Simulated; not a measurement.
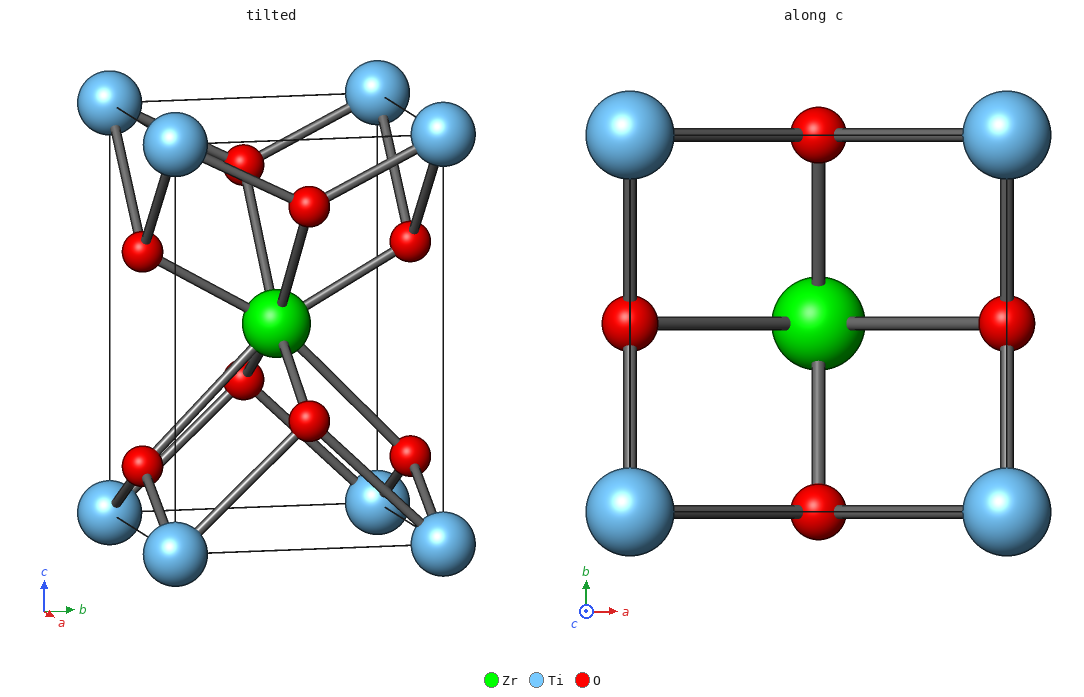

Ball-and-stick representation of a periodic structure, projected slightly off an axis and along the c axis. The lines enclose the conventional unit cell; boundary atoms appear with their images. Cell: a = 3.51 Å, b = 3.51 Å, c = 5.28 Å, α = 90.00°, β = 90.00°, γ = 90.00°.

It goes back to a structure type filled with these elements by a generator (whether the compound takes this form wasn't checked). Earlier steps of the study may have refined or changed the cell and positions. A calculation with the program used it as input.

Q: Describe the crystal.

A: The formula is ZrTiO4. It belongs to space group P-4m2 (No. 115) and has a primitive tetragonal lattice. In the cell are 1 Zr, 1 Ti, 4 O, which makes 1 formula unit. Zr is linked to eight O in a distorted cubic arrangement at about 2.0 to 2.5 Å. Ti is linked to eight O in a distorted cubic arrangement at about 2.0 to 2.4 Å. About every O there are two Zr and two Ti in a distorted tetrahedral arrangement (about 2.0 to 2.5 Å to Zr, 2.0 to 2.4 Å to Ti). Not all metal-metal contacts are counted. The bonds build a three-dimensional framework.

Theory: DFT PBE+U, scalar-relativistic, plane waves, PAW. Numerical settings: wavefunction cutoff 420 eV, an 8×8×6 sampling of the Brillouin zone, Gaussian smearing of 0.02 eV, U_eff = 4.00 eV on Ti d, no spin polarisation.

Q: Is it conducting or gapped at this level?

A: A semiconductor at this level, with a gap of 2.86 eV, indirect.

Q: State the Bader charges by element.

A: Zr +2.58 e; Ti +2.39 e; O -1.27 to -1.22 e.

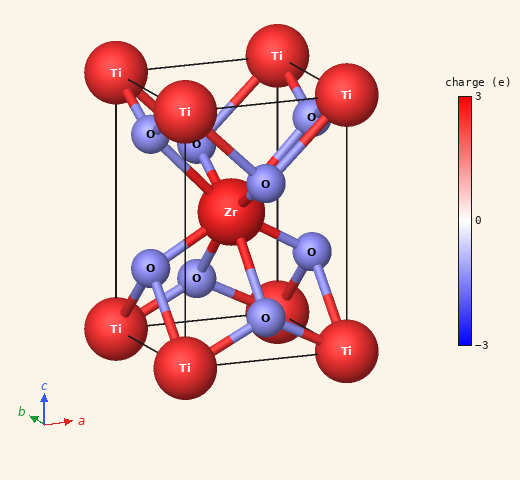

The atoms coloured by those charges. The run's cell of 6 atoms is drawn.

Q: Does this geometry sit at a stationary point of the energy?

A: No. The largest force is 0.21 eV/Å, on O. The pressure is 1.6 GPa, so the cell would expand.

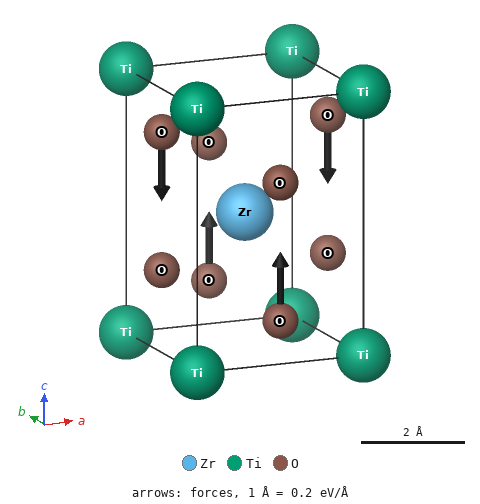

The forces as arrows. The run's cell of 6 atoms is drawn.

The PBE+U single point behind this (6 atoms in its input) needed 70 s on one thread of Intel Xeon Platinum 8488C (Sapphire Rapids), with a peak memory of 0.67 GiB. The command was `dft run input.yaml --threads 1 --pin off --max-ram 2560MiB --backend cpu --events-out ev --progress --plain --runs-dir out`. The host was shared, so the time is rough. The program was a development build.
